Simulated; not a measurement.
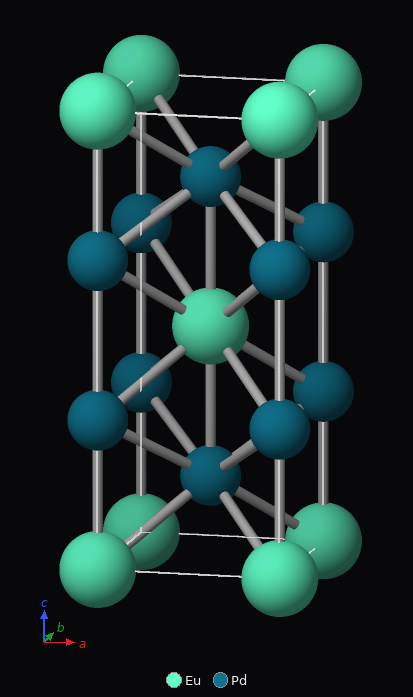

The image is a ball-and-stick drawing of a crystal, viewed slightly off an axis. Lines trace the edges of the conventional unit cell. Cell: a = 3.57 Å, b = 3.57 Å, c = 8.95 Å, α = 90.00°, β = 90.00°, γ = 90.00°.

Provenance: a generated cell, made by putting these elements into a known structure type (the compound may or may not exist in this form); not relaxed. A calculation with the program used it as input.

**What is this?**

The formula is EuPd$_{2}$. Space group: I4/mmm (No. 139). Lattice: body-centred tetragonal. Cell content: 2 Eu, 4 Pd, that is 2 formula units. Eu bonds to ten Pd at about 2.9 to 3.0 Å. Every Pd atom has five Eu and five Pd (about 2.9 to 3.0 Å to Eu, 2.9 to 3.1 Å to Pd) as neighbours. The bonds build a three-dimensional framework.

Computational set-up: DFT, PAW plane waves, PBE, a cutoff energy of 420 eV, k-points about 0.32 Å⁻¹ apart, Fermi-Dirac smearing of 0.1 eV, collinear spins.

**Which atoms carry magnetic moments in this run, and how do they order?**

The state reached is ferromagnetic. Sizes: Eu 6.5 μB; net moment 13.7 μB in the run's cell of 6 atoms.

**Metal or not?**

No gap: in this calculation bands cross the Fermi level.

**What does a Bader analysis give?**

Eu +1.21 e; Pd -0.61 e.

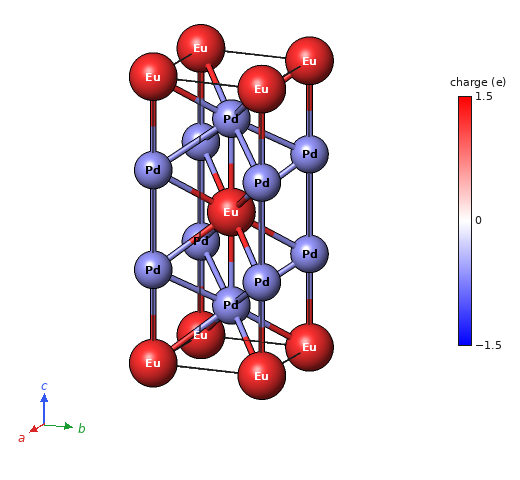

The atoms coloured by those charges. The run's cell of 6 atoms is drawn in a reduced setting, so axes and origin can differ from the first picture.

**Is this an equilibrium geometry for the method given?**

No. All forces vanish to within 0.01 eV/Å. The pressure is 7.1 GPa, so the cell would expand.

The run behind this (6 atoms in its input) took 4.2 min of wall time on one thread of Arm Neoverse V1, with a peak memory of 0.96 GiB. The command was `dft run input.yaml --threads 1 --pin off --max-ram 2560MiB --backend cpu --events-out ev --progress --plain --runs-dir out`. The host was shared with other jobs. The program was a development build.
